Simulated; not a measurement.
# Calculations on H$_{12}$CO$_{5}$

### Relaxation

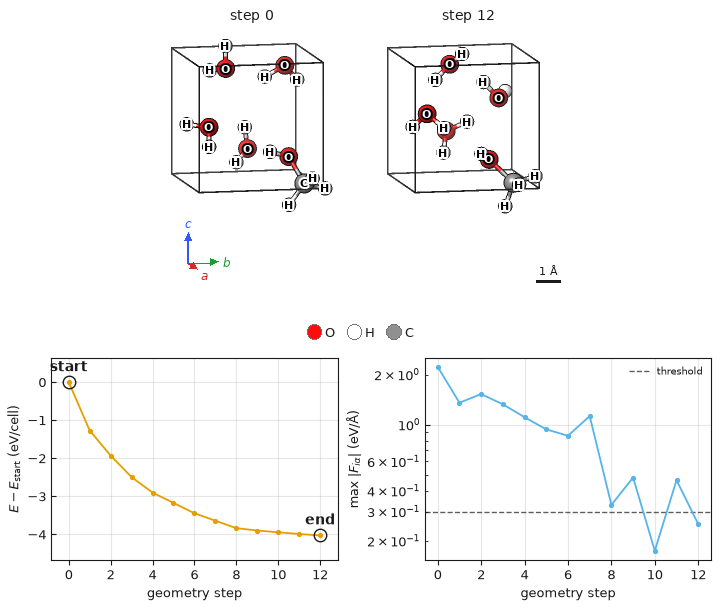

First and last geometry of a relaxation of an amorphous cell of composition H12CO5, with the history of the run. The picture is a ball-and-stick view of the cell of the calculation, seen slightly off an axis.

The cell holds 4 H2O + 1 CH3OH. The run prepares the start of a later molecular dynamics calculation, from a guessed geometry.

Method: DFT PBE, scalar-relativistic, plane waves, PAW. (plane-wave cutoff 420 eV; k-point mesh 1 × 1 × 1; occupations fermi dirac; smearing width 0.05 eV; no spin polarisation; atoms relaxed in a fixed cell; force threshold 0.3 eV/Å; at most 15 steps)

**Read the history and describe the run.**

It converged. The atom that moves furthest is an O atom (1.41 Å roughly along −c). By element the largest moves are O 1.41 Å, H 1.16 Å, C 0.31 Å. The cell doesn't change. Some distances before and after: H–O 0.969 → 1.007 Å, C–H 1.090 → 1.101 Å, H–O 0.969 → 0.980 Å. Among the angles between lasting bonds that change: H–O–H 104.0° → 108.9°, O–C–H 106.3° → 110.3°, H–O–H 104.0° → 107.1°. After 12 geometry steps the energy has fallen by 4.026 eV per cell of the calculation. Largest force component: 2.2 eV/Å at the start, 0.25 eV/Å at the end. The forces were under the threshold at step 10 (counted from 0), but the run went on from there. Cost: 12 s on 1 thread of Arm Neoverse V2, on a shared host, peak memory 0.28 GiB.

```json
{"step": "0", "E − E(0), meV/atom": "0.00", "largest force component, eV/Å": "2.2207"}
{"step": "1", "E − E(0), meV/atom": "-70.44", "largest force component, eV/Å": "1.3529"}
{"step": "2", "E − E(0), meV/atom": "-107.09", "largest force component, eV/Å": "1.5259"}
{"step": "3", "E − E(0), meV/atom": "-138.46", "largest force component, eV/Å": "1.3236"}
{"step": "4", "E − E(0), meV/atom": "-161.07", "largest force component, eV/Å": "1.1076"}
{"step": "5", "E − E(0), meV/atom": "-176.06", "largest force component, eV/Å": "0.9354"}
{"step": "6", "E − E(0), meV/atom": "-191.23", "largest force component, eV/Å": "0.8568"}
{"step": "7", "E − E(0), meV/atom": "-202.11", "largest force component, eV/Å": "1.1245"}
{"step": "8", "E − E(0), meV/atom": "-212.98", "largest force component, eV/Å": "0.3292"}
{"step": "9", "E − E(0), meV/atom": "-216.42", "largest force component, eV/Å": "0.4803"}
{"step": "10", "E − E(0), meV/atom": "-219.01", "largest force component, eV/Å": "0.1743"}
{"step": "11", "E − E(0), meV/atom": "-221.48", "largest force component, eV/Å": "0.4631"}
{"step": "12", "E − E(0), meV/atom": "-223.64", "largest force component, eV/Å": "0.2521"}
```

Limits of the set-up: the periodic images lie only 5.3 Å apart, so the values are limited by the cell's size.

### Dynamics

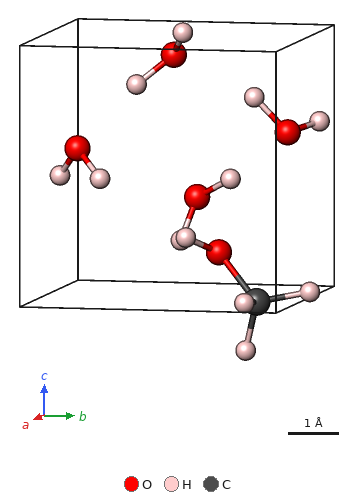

Starting frame of a dynamics run of a periodic cell with 4 H2O + 1 CH3OH at 1.156 g/cm³. Style: ball-and-stick. Shown: the simulation cell, slightly off an axis.

Theory: DFT PBE, scalar-relativistic, plane waves, PAW.

Input
```yaml
crystal:
  lattice:
    - [5.308566, 0.0, 0.0]
    - [0.0, 5.308566, 0.0]
    - [0.0, 0.0, 5.308566]
  atoms:
    - { symbol: O, position: [0.02262415, 0.46708269, 0.32800307] }
    - { symbol: H, position: [0.10611591, 0.61622068, 0.40933662] }
    - { symbol: H, position: [0.11450849, 0.42457048, 0.17083468] }
    - { symbol: O, position: [0.28722173, 0.4362738, 0.89854513] }
    - { symbol: H, position: [0.354298, 0.30596113, 0.78885368] }
    - { symbol: H, position: [0.43217706, 0.50432694, 1.00014245] }
    - { symbol: O, position: [0.72047046, 0.15851428, 0.57887386] }
    - { symbol: H, position: [0.8291908, 0.27125408, 0.47657031] }
    - { symbol: H, position: [0.61345962, 0.06603934, 0.46203518] }
    - { symbol: O, position: [0.17701134, 0.85563149, 0.60041797] }
    - { symbol: H, position: [0.01520512, 0.94308914, 0.62815416] }
    - { symbol: H, position: [0.19377814, 0.7287408, 0.73338608] }
    - { symbol: C, position: [0.71237768, 0.85552528, 0.00661196] }
    - { symbol: O, position: [0.60398502, 0.68411218, 0.18116773] }
    - { symbol: H, position: [0.6432531, 1.04784851, 0.04198399] }
    - { symbol: H, position: [0.75149128, 0.58863071, 0.2505195] }
    - { symbol: H, position: [0.91860811, 0.85503883, 0.02294438] }
    - { symbol: H, position: [0.65971241, 0.80117834, -0.18615786] }
basis:
  ecutwfc: 420.0
kpoints:
  mp_grid: { grid: [1, 1, 1] }
hamiltonian:
  xc: pbe
scf:
  occupations: { method: fermi_dirac, width: 0.05 }
  lower_state_search: "off"
md:
  timestep: 0.5
  n_steps: 300
  ensemble: nvt_langevin
  temperature: 400.0
  initial_velocities: maxwell_boltzmann
  seed: 518748
  friction: 0.02
```

Launched with:
```bash
dft run input.yaml --threads 1 --pin off --max-ram 3072MiB --backend cpu --events-out ev --progress --plain --runs-dir out
```

### What does the trajectory do?

The mean temperature in the second half is 409 K (standard deviation 57 K). The potential energy still changes at the end, so equilibrium isn't shown. The potential energy in the second half lies on average 54.7 meV per atom above the first frame. In the second half of the run the atoms are, in the root-mean-square, this far from where they began (common drift taken out): H 0.52 Å, O 0.39 Å, C 0.13 Å. The heavy atoms stay within a fraction of a molecule's size of their starting places; so short a run doesn't tell a liquid from a solid.

Along the run (each row but the first and the last is the mean over the interval that it begins):

| time (fs) | potential energy (meV/atom) | T (K) |
| --- | --- | --- |
| 0.0 | 0.0 | 378 |
| 18.5 | 33.2 | 250 |
| 37.0 | 40.1 | 362 |
| 55.5 | 45.5 | 405 |
| 74.0 | 49.3 | 404 |
| 92.5 | 49.0 | 409 |
| 111.0 | 57.6 | 368 |
| 129.5 | 61.5 | 442 |
| 148.0 | 64.1 | 461 |

The paths of the atoms:

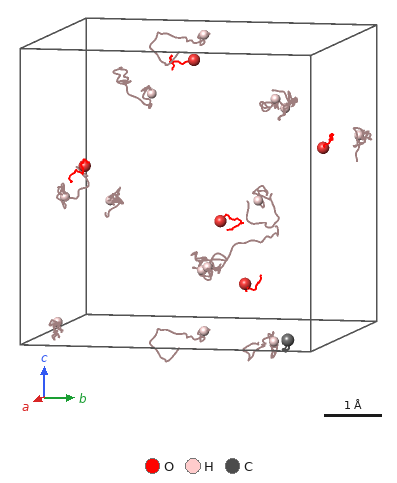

Limits of the set-up: the periodic images lie only 5.3 Å apart, so the values are limited by the cell's size.

### Energy conservation

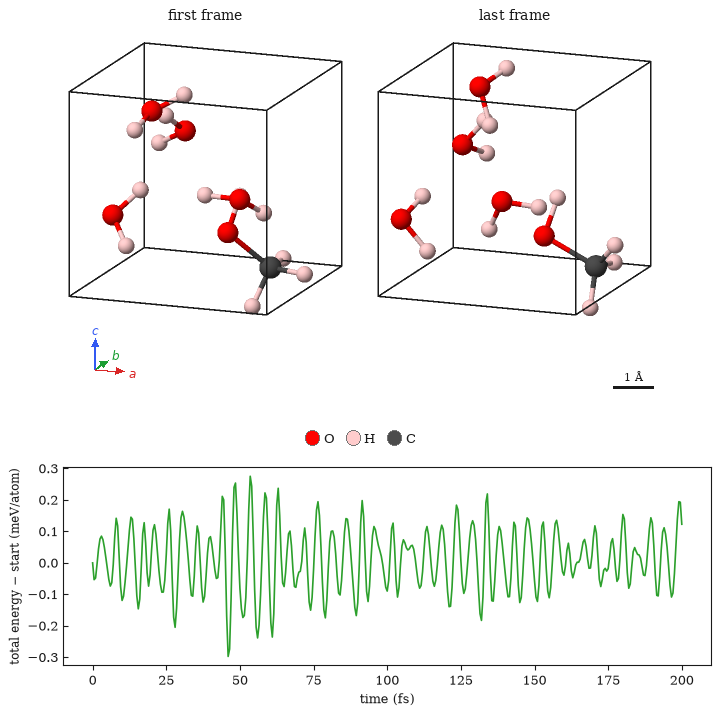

A Born-Oppenheimer molecular dynamics run of a periodic cell with 4 H2O + 1 CH3OH at 1.156 g/cm³, 200 fs long. It starts from the last geometry of an earlier run, with fresh velocities. A ball-and-stick model of the simulation cell, seen slightly off an axis.

Theory: DFT PBE, scalar-relativistic, plane waves, PAW. Run with plane-wave cutoff 420 eV; k-point mesh 1 × 1 × 1; Fermi-Dirac smearing 0.05 eV; constant energy (NVE); velocities drawn for 400 K; time step 0.5 fs.

Input
```yaml
crystal:
  lattice:
    - [5.308566, 0.0, 0.0]
    - [0.0, 5.308566, 0.0]
    - [0.0, 0.0, 5.308566]
  atoms:
    - { symbol: O, position: [0.03851822, 0.46333541, 0.2858204] }
    - { symbol: H, position: [0.14336264, 0.55660882, 0.39564633] }
    - { symbol: H, position: [0.13917619, 0.37706337, 0.1646694] }
    - { symbol: O, position: [0.28669187, 0.33197887, 0.84799262] }
    - { symbol: H, position: [0.26756191, 0.15472313, 0.79536274] }
    - { symbol: H, position: [0.42994572, 0.38741613, 0.92672763] }
    - { symbol: O, position: [0.81949837, 0.10173148, 0.51851409] }
    - { symbol: H, position: [0.88885414, 0.23907113, 0.4260088] }
    - { symbol: H, position: [0.63719706, 0.11993367, 0.51948306] }
    - { symbol: O, position: [0.25368166, 0.86303267, 0.62164431] }
    - { symbol: H, position: [0.09884965, 0.9239179, 0.53441068] }
    - { symbol: H, position: [0.20927164, 0.72079201, 0.72583551] }
    - { symbol: C, position: [0.69690077, 0.83316901, 0.00104224] }
    - { symbol: O, position: [0.53425221, 0.69326201, 0.1896776] }
    - { symbol: H, position: [0.68244653, 1.04013272, -0.00558832] }
    - { symbol: H, position: [0.5726615, 0.75116295, 0.3585236] }
    - { symbol: H, position: [0.89559241, 0.76579189, 0.00133097] }
    - { symbol: H, position: [0.63425382, 0.756575, -0.17681093] }
basis:
  ecutwfc: 420.0
kpoints:
  mp_grid: { grid: [1, 1, 1] }
hamiltonian:
  xc: pbe
scf:
  occupations: { method: fermi_dirac, width: 0.05 }
  lower_state_search: "off"
md:
  timestep: 0.5
  n_steps: 400
  ensemble: nve
  temperature: 400.0
  initial_velocities: maxwell_boltzmann
  seed: 810689
```

Launched with:
```bash
dft run input.yaml --threads 1 --pin off --max-ram 3072MiB --backend cpu --events-out ev --progress --plain --runs-dir out
```

> Check the integration.

The total energy stays between −0.3 and 0.28 meV per atom of its start. A straight-line fit has a slope that amounts to +0.018 meV per atom over 200 fs (under 0.1 % of the mean kinetic energy), and the ripple about it is 1.2 % of the kinetic energy's fluctuation. With a drift under 2 % and a ripple under 7 %, the integration is accurate. The mean temperature in the second half is 509 K (standard deviation 61 K). The potential energy in the second half lies on average 13.3 meV per atom below the first frame.

Limits of the set-up: the periodic images lie only 5.3 Å apart, so the values are limited by the cell's size.

The run took 3.3 min on 1 thread of Arm Neoverse V2, on a shared host, peak memory 0.28 GiB.
